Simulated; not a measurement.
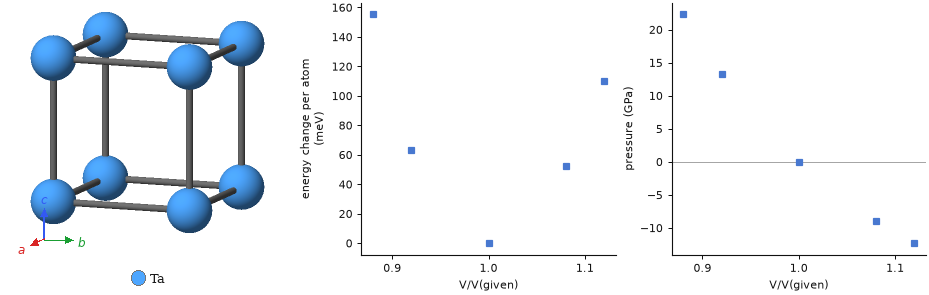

Plotted: energy change per atom and pressure against V/V(given) for Ta, space group Pm-3m (No. 221). The conventional cell is drawn beside the plot.

Cell as given: a = 2.760 Å, b = 2.760 Å, c = 2.760 Å, α = 90.00°, β = 90.00°, γ = 90.00°; 1 atom.

Method: plane-wave DFT, scalar-relativistic PAW made under PBE with cores redone for the functional, no dispersion; the given relaxed cell is scaled uniformly, energy at zero smearing counts from the unscaled cell, pressure at the given Fermi-Dirac smearing is positive in compression. Level: RPBE, no spin polarisation.

wave cutoff 420 eV; smearing width 0.1 eV; k mesh 13×13×13.

V(given) is 21.03 Å³/atom.

The points at V/V(given) 0.96 and 1.04 are left out of the plot. What values does the calculation give there?

```tsv
V/V(given)	energy change per atom (meV)	pressure (GPa)
0.96	14	6.02
1.04	14	-4.92
```

Cost: 7 timed runs behind this (RPBE equation of state) took 0.59 to 0.93 s of wall time each (median 0.78 s), on 2 threads of Intel Xeon 6975P-C (Granite Rapids). The hosts were shared, so the times are rough. The program was a development build.
